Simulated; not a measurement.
**Geometry relaxation of SnSe**

SnSe (I4mm, 2 atoms in the cell), computed with DFT PBE, scalar-relativistic, plane waves, PAW, no spin polarisation.

The structure was made by a generator, so it may or may not be a known phase.

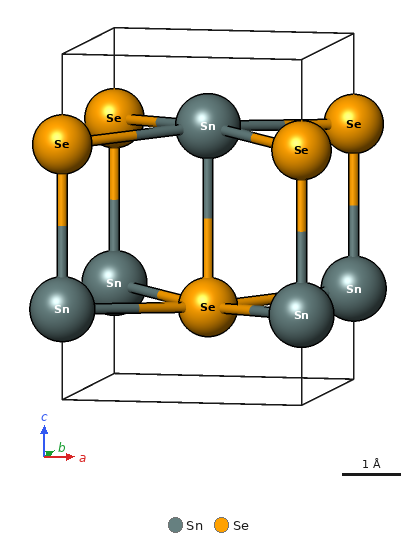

The structure as given in the input (ball-and-stick view of the cell 2 times as large as that of the calculation, set on its symmetry axes, seen slightly off an axis). Near neighbours in the crystal (not all of them lie inside the picture): Sn has 6 Se at 2.90 to 3.19 Å; Se has 6 Sn at 2.90 to 3.19 Å.

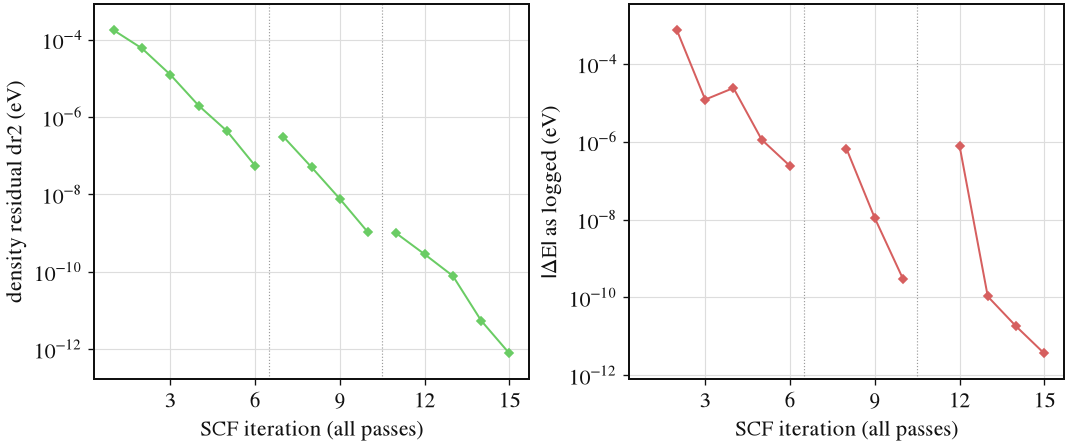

Convergence of the self-consistent field: density residual dr2 and size of the energy change against the SCF iteration. The dotted lines part the SCF passes of the relaxation: geometry steps, rejected trials and re-solves on a re-selected basis. The passes take 6, 4 and 5 iterations.

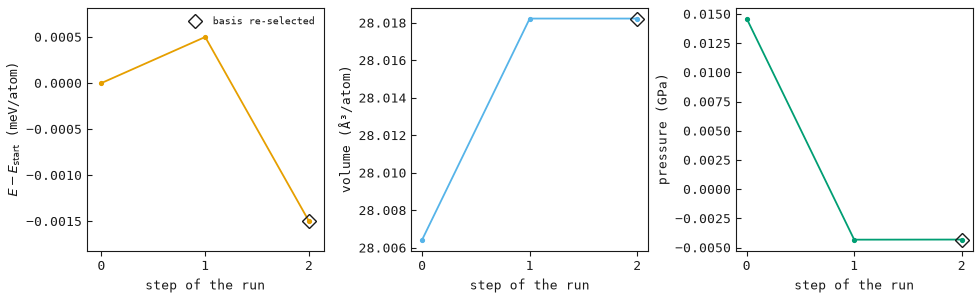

Progress of the relaxation, step by step (the first geometry is step 0 here and step 1 in the log). No atom moves by more than 0.005 Å relative to the cell. The space group stays I4mm (No. 107). After 1 geometry step the energy has risen by next to nothing (0.0 meV per atom). Pressure: 0.01 GPa at the start and 0.00 GPa at the end. A last SCF at the same geometry on a re-selected plane-wave basis shifts the energy by next to nothing (0.0 meV per atom). (Atoms are counted from 1 in the order of the input.)

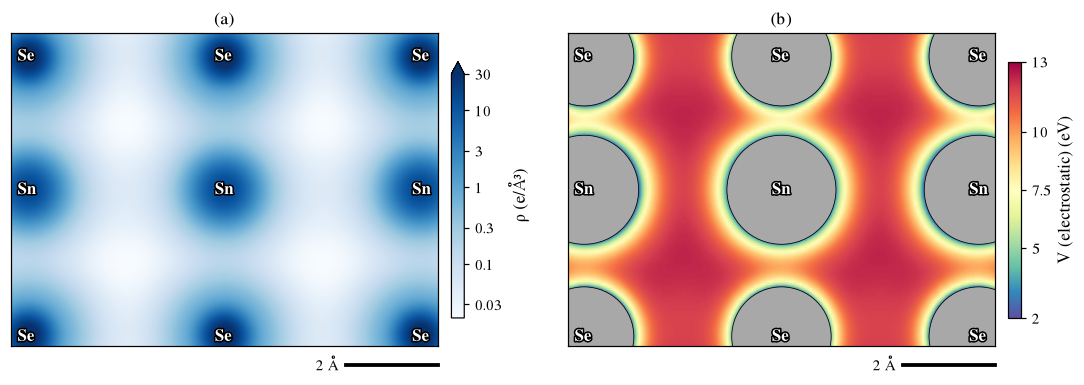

(a) valence pseudo-density; (b) electrostatic potential energy of an electron on the (010) plane of the conventional cell. Grey discs, where drawn, cover atomic cores. The section cuts through Sn and Se sites. Sn–Se (2.90 Å): ρ at the midpoint is about 0.27 e/Å³. Sn–Se (3.19 Å): the density is about 0.17 e/Å³ at the midpoint. Away from the nuclei the density in this plane falls to 0.02 e/Å³ at its lowest. Outside the cores the potential energy rises away from the atoms and is highest about 2.5 Å from the nearest atoms; outside the discs it spans about 10 eV, and its zero is arbitrary. In a PAW calculation such maps are meaningful between the atoms, not at the nuclei.

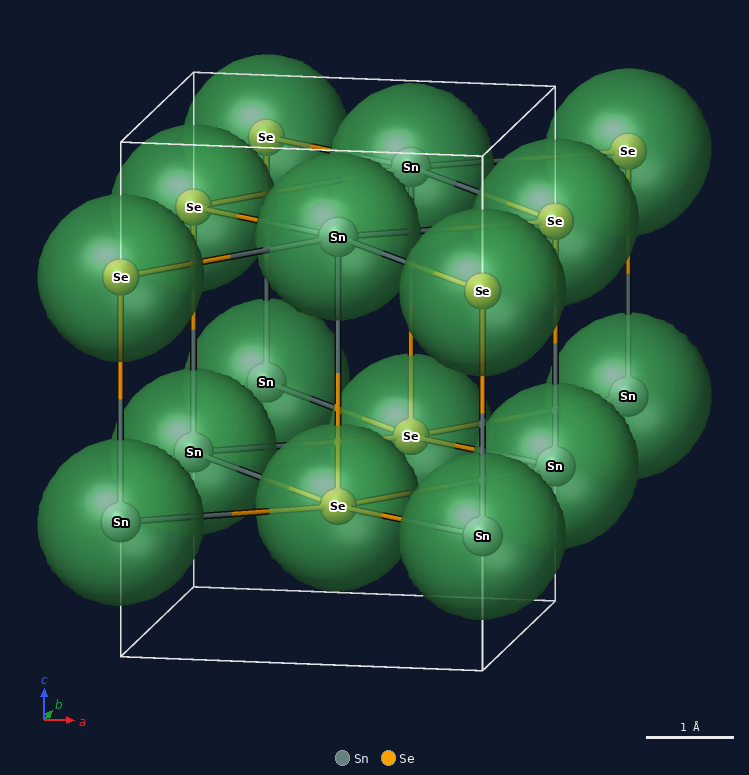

Isosurface of the valence charge density (pseudo) at 0.6 e/Å³ (green), seen slightly off an axis. Sticks mark near contacts. The outline is the cell set on symmetry axes. At this value the density breaks into separate islands; it holds about 75 % of the electrons treated as valence (semicore included). It is pinched off along the Sn–Se (2.90 Å), Sn–Se (3.04 Å) and Sn–Se (3.19 Å) contacts. On the grid the lowest density along these lines, outside the cores, is 0.27 e/Å³ (Sn–Se, 2.90 Å), 0.21 e/Å³ (Sn–Se, 3.04 Å) and 0.16 e/Å³ (Sn–Se, 3.19 Å).

These pictures come from the run below.

**Input file**
```yaml
crystal:
  lattice:
    - [-2.1441760442, 2.1441760442, 3.0458386458]
    - [2.1441760442, -2.1441760442, 3.0458386458]
    - [2.1441760442, 2.1441760442, -3.0458386458]
  atoms:
    - { symbol: Sn, position: [0.2617670146, 0.2617670146, 0.0] }
    - { symbol: Se, position: [0.7382329854, 0.7382329854, 0.0] }
basis:
  ecutwfc: 420
kpoints:
  mp_grid: { grid: [12, 12, 12] }
hamiltonian:
  xc: pbe
scf:
  occupations: { method: fixed }
output:
  forces: true
  stress: true
  eigenvalues: true
  write_density: true
  write_potential: true
  elf: true
  volumetric_format: npy
relax:
  adjacent_minimum: "off"
  f_tol: 0.001
  max_steps: 60
  cell: { stress_tol: 0.01 }
```

Run as:
```bash
dft run input.yaml --threads 1 --pin off --max-ram 2560MiB --backend cpu --events-out ev --progress --plain --runs-dir out
```

**Output**
```
Engine: dft, aarch64-unknown-linux-gnu
Pseudopotentials: kind: paw
Pseudopotential: Sn, paw, valence charge 14, recommended cutoff 420 eV (normal), Sn.paw
Pseudopotential: Se, paw, valence charge 16, recommended cutoff 420 eV (normal), Se.paw
Functional definition: PBE
  parameter kappa = 0.804
  parameter beta = 0.06672455060314922
  exchange = pbe_x(kappa = kappa, mu = beta*pi^2/3)
  correlation = pbe_c(beta = beta)
Crystal: 2 atoms, lattice volume = 56.013 Å³
Basis set: ecut = 420 eV, 1067 PW (Γ), exchange–correlation on 60×60×60 points (8 copies of the dense FFT grid, shifted against one another)
Bands: 19, of which v1, the nominal top of the filled ones, is band 15 counted from 1 (14 counted from 0)
Symmetry: 8 space group operations
Space group: I4mm (ITA 107), of the structure as read, at distance tolerance 3.8e-5 Å
k-points: 163 of 1728 (time reversal used)
Non-local potential: Sn, projectors of the file, l = 0: 2, l = 1: 2, l = 2: 2, l = 3: 2
Non-local potential: Se, projectors of the file, l = 0: 2, l = 1: 2, l = 2: 3, l = 3: 1
PAW form: soft (Blöchl's): semilocal exchange-correlation on the pseudo side does not see the compensation charge
PAW one-centre angular grid: Sn, 590 points (default); XC on 64 Gauss nodes
PAW one-centre angular grid: Se, 590 points (default); XC on 64 Gauss nodes
Initial density: superposition of atomic densities (neutral atoms: chi_scale 0, normalization atom), corrected by the library's trained network
Initial wavefunctions: pseudopotential atomic-orbital guess
Functional: x = pbe(κ = 0.804, μ = 0.2195149727645171), c = pbe(β = 0.06672455060314922)
SCF iter   1: F=—  HF=-11494.159176 eV  |F-HF|=—  |Δ(HF+E_count)|=         —  Δρ=6.05e-4  dr2=1.75e-4  ethr=1.77e-3  ⟨swp⟩=4.9  Hψ=12819  notcnv=0  defer=283
preconditioner: auto → none  [insulator: Δε(μ)=0.459 eV  Ē_g=17.321 eV  n_scr=14 (ndim 8)  ℏωp=22.2 eV  f_vac=0.017  ε∞_Penn≈2.6]
SCF iter   2: F=—  HF=-11494.158448 eV  |F-HF|=—  |Δ(HF+E_count)|=   7.28e-4  Δρ=4.30e-4  dr2=5.95e-5  ethr=5.84e-7  ⟨swp⟩=2.6  Hψ=7282  notcnv=0  defer=321
SCF iter   3: F=—  HF=-11494.158460 eV  |F-HF|=—  |Δ(HF+E_count)|=   1.21e-5  Δρ=2.09e-4  dr2=1.25e-5  ethr=1.98e-7  ⟨swp⟩=2.6  Hψ=5424  notcnv=0  defer=275
SCF iter   4: F=—  HF=-11494.158484 eV  |F-HF|=—  |Δ(HF+E_count)|=   2.40e-5  Δρ=6.12e-5  dr2=1.99e-6  ethr=4.18e-8  ⟨swp⟩=2.0  Hψ=5376  notcnv=0  defer=326
SCF iter   5: F=—  HF=-11494.158483 eV  |F-HF|=—  |Δ(HF+E_count)|=   1.13e-6  Δρ=2.66e-5  dr2=4.39e-7  ethr=6.62e-9  ⟨swp⟩=2.0  Hψ=4653  notcnv=0  defer=323
SCF iter   6: F=-11494.158483 eV  HF=-11494.158483 eV  |F-HF|=7.40e-8  |Δ(HF+E_count)|=   2.39e-7  Δρ=1.01e-5  dr2=5.54e-8  ethr=3.33e-10  ⟨swp⟩=11.5  Hψ=24360  notcnv=0
SCF 1 converged in 6 iterations: F = -11494.158483 eV  dr2 = 5.54e-8
  Residual-converged pass: ⟨swp⟩=1.0  Hψ=3751  notcnv=0  max |occ|·‖R‖ = 7.0e-9 eV (tolerance 1.0e-8 eV)  dr2=5.54e-8  dr2_onsite=3.17e-8  max |Δocc| = 0.0e0
  greatest PAW one-centre occupation: 1.000 electrons in one spin orbital (limit 2), on the Se atom at site 1 (counted from 0), in its partial waves of l = 2
relax step   1: F+E_penalty+E_count = -11494.15848286 eV  Δ(F+E_penalty+E_count) = +0.000e0 eV  max|allowed force component| = 9.688e-5 eV/Å  Δτ_max = 0.0000 Å  P = +0.015 GPa  Ω = 56.013 Å³  (6 SCF iters, dr2 threshold 1.00e-7 eV, accepted)
Crystal: 2 atoms, lattice volume = 56.036 Å³
Initial density: handed on by an earlier stage of this run
Initial wavefunctions: those handed on with the density
iter 1 solved again at ethr=1.27e-9 eV; its pass at ethr=3.10e-3 eV (dr2=3.80e-7 eV) is discarded
SCF iter   1: F=—  HF=-11494.158482 eV  |F-HF|=—  |Δ(HF+E_count)|=         —  Δρ=1.98e-5  dr2=3.12e-7  ethr=1.27e-9  ⟨swp⟩=2.9  Hψ=15576  notcnv=0
preconditioner: auto → none  [insulator: Δε(μ)=0.460 eV  Ē_g=17.321 eV  n_scr=14 (ndim 8)  ℏωp=22.2 eV  f_vac=0.019  ε∞_Penn≈2.6]
SCF iter   2: F=—  HF=-11494.158482 eV  |F-HF|=—  |Δ(HF+E_count)|=   6.61e-7  Δρ=8.51e-6  dr2=5.04e-8  ethr=1.04e-9  ⟨swp⟩=2.2  Hψ=4237  notcnv=0
SCF iter   3: F=—  HF=-11494.158482 eV  |F-HF|=—  |Δ(HF+E_count)|=   1.10e-8  Δρ=3.53e-6  dr2=7.67e-9  ethr=1.68e-10  ⟨swp⟩=2.8  Hψ=5481  notcnv=0
SCF iter   4: F=-11494.158482 eV  HF=-11494.158482 eV  |F-HF|=1.49e-10  |Δ(HF+E_count)|=  3.00e-10  Δρ=1.47e-6  dr2=1.04e-9  ethr=9.50e-12  ⟨swp⟩=9.0  Hψ=18874  notcnv=0
SCF 2 converged in 4 iterations: F = -11494.158482 eV  dr2 = 1.04e-9
relax step   2: F+E_penalty+E_count = -11494.15848152 eV  Δ(F+E_penalty+E_count) = +1.333e-6 eV  max|allowed force component| = 9.889e-4 eV/Å  Δτ_max = 0.0001 Å  P = -0.004 GPa  Ω = 56.036 Å³  energy of the carried Pulay correction = -3.252e-6 eV  (4 SCF iters, dr2 threshold 2.85e-9 eV, accepted)
Initial wavefunctions: pseudopotential atomic-orbital guess (no wavefunctions were taken with the density)
iter 1 solved again at ethr=9.69e-8 eV; its pass at ethr=3.10e-3 eV (dr2=2.91e-5 eV) is discarded
SCF iter   1: F=—  HF=-11494.158487 eV  |F-HF|=—  |Δ(HF+E_count)|=         —  Δρ=1.58e-6  dr2=9.85e-10  ethr=9.69e-8  ⟨swp⟩=3.0  Hψ=20622  notcnv=0  defer=314
eigensolver tolerance schedule: the retry pair's looser diagonalisation over-reported the residual by 29493.53 of it (diagonalisation noise at 11.75 of the residual, at the tolerance the schedule requests for it); recorded, not acted on — ethr = c·dr2/N_el stays at c = 1.0e-1
SCF iter   2: F=—  HF=-11494.158486 eV  |F-HF|=—  |Δ(HF+E_count)|=   7.95e-7  Δρ=7.39e-7  dr2=2.84e-10  ethr=3.28e-12  ⟨swp⟩=3.7  Hψ=7213  notcnv=0  defer=161
SCF iter   3: F=—  HF=-11494.158486 eV  |F-HF|=—  |Δ(HF+E_count)|=  1.06e-10  Δρ=2.89e-7  dr2=7.81e-11  ethr=9.47e-13 (applied; sched 1.00e-12)  ⟨swp⟩=3.0  Hψ=5542  notcnv=0  defer=161
SCF iter   4: F=—  HF=-11494.158486 eV  |F-HF|=—  |Δ(HF+E_count)|=  1.82e-11  Δρ=9.93e-8  dr2=5.47e-12  ethr=2.60e-13 (applied; sched 1.00e-12)  ⟨swp⟩=2.0  Hψ=3863  notcnv=0  defer=161
SCF iter   5: F=-11494.158486 eV  HF=-11494.158486 eV  |F-HF|=3.64e-12  |Δ(HF+E_count)|=  3.64e-12  Δρ=3.93e-8  dr2=7.73e-13  ethr=1.00e-12  ⟨swp⟩=5.7  Hψ=18719  notcnv=0
SCF 3 converged in 5 iterations: F = -11494.158486 eV  dr2 = 7.73e-13
relax step   3: F+E_penalty+E_count = -11494.15848618 eV  Δ(F+E_penalty+E_count) = -4.660e-6 eV  max|allowed force component| = 9.909e-4 eV/Å  Δτ_max = 0.0000 Å  P = -0.004 GPa  Ω = 56.036 Å³  stress off target by 4.38e-3 GPa  SCF on the basis re-selected at this cell (its energy is not comparable with the rows above)  (5 SCF iters)
basis re-selected at this cell: Δ(F+E_penalty+E_count) = -4.660e-6 eV, ΔP = +0.000 GPa vs the last step (what re-selecting the basis moved, of the pressure what is left beyond the Pulay correction that the steps carried, after the strain that the cell walked since its last selection, with what the two solves' SCF thresholds leave and, on support functions, any second-order correction that the steps lacked; it is no measure of the basis error at this ecutwfc). This SCF's stress stands 4.38e-3 GPa from its target on what of the cell is left free (relax.cell.stress_tol is 1.00e-2 GPa) and its largest allowed force component is 9.91e-4 eV/Å (relax.f_tol is 1.00e-3 eV/Å): within both
SCF converged after 5 iterations
Free energy (F): -11494.158486 eV
Harris-Foulkes:  -11494.158486 eV  (|F-HF|=3.64e-12)
Internal energy: -11494.158486 eV  (E = F + TS)
E sigma→0 (E₀):  -11494.158486 eV
Fermi energy:    8.656891 eV
--- Per-component energies (eV) ---
  E_band       = -486.400048
  E_kinetic    = 302.690274
  E_local      = -3373.442927  (includes V_loc(G=0)·N_el)
  E_nonlocal   = -628.586391
  E_hartree    = 1768.875195
  E_xc         = -487.382915
  E_vxc        = -194.528856  (∫ρ·V_xc dr)
  E_paw        = -6043.858910  (= ΣΔE_a)
  E_vpaw       = -130.281965  (= ΣTr[D̂ρ^β])
  E_aug_tail   = -0.000582  (compensation charges beyond the density's cutoff)
  E_ewald      = -3032.452231
  E_smearing   = -0.000000  (= −TS)
  E_closure    = -0.000000  (closes the sum)
  Σ components = -11494.158486   (vs F -11494.158486, Δ=0.00e0)
--- Forces (eV/Å), atoms counted from 1 ---
  atom   1  Sn    -0.00000000     0.00000000     0.00099102
  atom   2  Se     0.00000000     0.00000000    -0.00099084
  max |Σ_I F_I| component: 1.74e-7 eV/Å
--- Stress (GPa, compression-positive) ---
       -0.004376       0.000000      -0.000000
        0.000000      -0.004376       0.000000
       -0.000000       0.000000      -0.004186
  P = ⅓ Tr σ = -0.0043 GPa (-0.043 kbar)
--- Band table (eV; the first three rows and the last of 163) ---
  k-point 0: bands = ["-38.9148", "-38.9125", "-38.9125", "-38.9119", "-38.9104", "-12.9092", "-12.9064", "-12.9064", "-12.9052", "-12.9041", "-5.0143", "3.5583", "6.5615", "6.5805", "6.5805", "12.8001", "12.8001", "12.8815", "14.5842"]
  k-point 1: bands = ["-38.9148", "-38.9125", "-38.9125", "-38.9119", "-38.9104", "-12.9082", "-12.9068", "-12.9063", "-12.9053", "-12.9038", "-4.9521", "3.2505", "6.4419", "6.4656", "7.0709", "11.7756", "12.7048", "12.8306", "14.2830"]
  k-point 2: bands = ["-38.9148", "-38.9125", "-38.9125", "-38.9119", "-38.9104", "-12.9097", "-12.9079", "-12.9053", "-12.9029", "-12.9023", "-4.7739", "2.7059", "6.1415", "6.1709", "7.8457", "10.3305", "12.5809", "12.8369", "13.6586"]
  k-point 162: bands = ["-38.9148", "-38.9124", "-38.9124", "-38.9118", "-38.9105", "-12.9288", "-12.9148", "-12.8986", "-12.8909", "-12.8909", "-3.8900", "2.4509", "3.6743", "5.1890", "5.1890", "11.8272", "13.9186", "13.9186", "14.4963"]
--- Relaxed structure (2 steps of the walk, 2 accepted, 1 SCFs on fresh bases) ---
  F+E_penalty+E_count = -11494.15848618 eV   max|allowed force component| = 9.909e-4 eV/Å   (the final SCF, on the basis selected at the relaxed cell)
  cell:  # Å, volume = 56.0365 Å³
    - [-2.1442729477583438, 2.1442729477583438, 3.0468459981863836]
    - [2.1442729477583438, -2.1442729477583438, 3.0468459981863836]
    - [2.1442729477583438, 2.1442729477583438, -3.0468459981863836]
  atoms:
    - { symbol: Sn, position: [0.2617897879905696, 0.2617897879905696, -4.5293669200094825e-34] }
    - { symbol: Se, position: [0.7382102120094304, 0.7382102120094304, -7.6255962004024635e-34] }
```

**Trajectory as extended XYZ (Å, eV, eV/Å), 3 frames, from step=1 to step=3**
```
2
Lattice="-2.1442 2.1442 3.0458 2.1442 -2.1442 3.0458 2.1442 2.1442 -3.0458" Properties=species:S:1:pos:R:3:forces:R:3 step=1 energy=-11494.15848 pressure_GPa=0.01
Sn    0.0000    0.0000    1.5946    0.0000   0.0000   0.0001
Se    0.0000    0.0000    4.4971    0.0000   0.0000  -0.0001
2
Lattice="-2.1443 2.1443 3.0468 2.1443 -2.1443 3.0468 2.1443 2.1443 -3.0468" Properties=species:S:1:pos:R:3:forces:R:3 step=2 energy=-11494.15848 pressure_GPa=-0.00
Sn    0.0000    0.0000    1.5953    0.0000   0.0000   0.0010
Se    0.0000    0.0000    4.4984    0.0000   0.0000  -0.0010
2
Lattice="-2.1443 2.1443 3.0468 2.1443 -2.1443 3.0468 2.1443 2.1443 -3.0468" Properties=species:S:1:pos:R:3:forces:R:3 step=3 energy=-11494.15849 pressure_GPa=-0.00
Sn    0.0000    0.0000    1.5953    0.0000   0.0000   0.0010
Se    0.0000    0.0000    4.4984    0.0000   0.0000  -0.0010
```

**Key numbers**

| quantity | value |
| --- | --- |
| outcome | converged |
| space group (tolerance 0.01 Å) | I4mm (107) |
| electrons treated | 30 |
| free energy | −11494.1585 eV |
| Fermi energy | 8.657 eV |
| gap on the k-point mesh | 0.46 eV |
| pressure | 0.00 GPa |
| final volume | 56.04 Å³ |
| largest force (length of the vector) at the end | 0.001 eV/Å |
| final cell | a = 4.299 Å, b = 4.299 Å, c = 4.299 Å, α = 120.16°, β = 120.16°, γ = 89.73° |
| hardware | 1 thread of Arm Neoverse V1, 24 GiB of memory available, shared host |
| wall time | 55 s |
| peak memory | 0.48 GiB |
